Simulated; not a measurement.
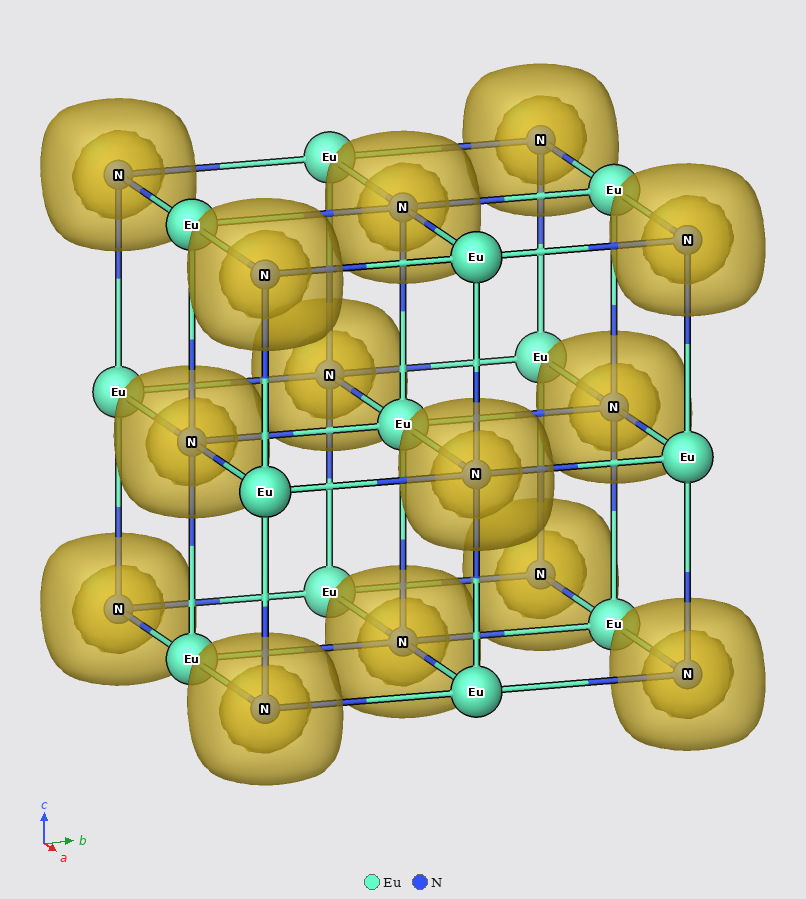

Figure 1: EuN. Isosurface of the electron localisation function at 0.75 (yellow), seen slightly off an axis. Core shells and regions of very low density are left out. Sticks mark near contacts.

Space group Fm-3m; started from the rocksalt prototype; computed pressure about −2 GPa in this cell; spin-polarised.

Theory: DFT HSE06, scalar-relativistic, plane waves, PAW.

In a PAW calculation such maps are meaningful between the atoms, not at the nuclei.

> Identify the bonds, lone pairs and shells in this picture.

The ELF exceeds this value in four regions wrapped around N (the valence shell of each), counted in one cell of 8 atoms. Regions shared between cells count once.

Values along the shortest contacts:
Eu–N (2.52 Å): the ELF peaks at about 0.80 in the valence shell of N, 0.7 Å from its nucleus, and drops to about 0.15 between the two atoms (no shared electron pair shows on this line).

A run of the HSE06 single point behind this (2 atoms in its input) took 5.6 min on 2 threads of Arm Neoverse V1, with a peak memory of 2.4 GiB. The host was shared, so the time is rough. The program was a development build.
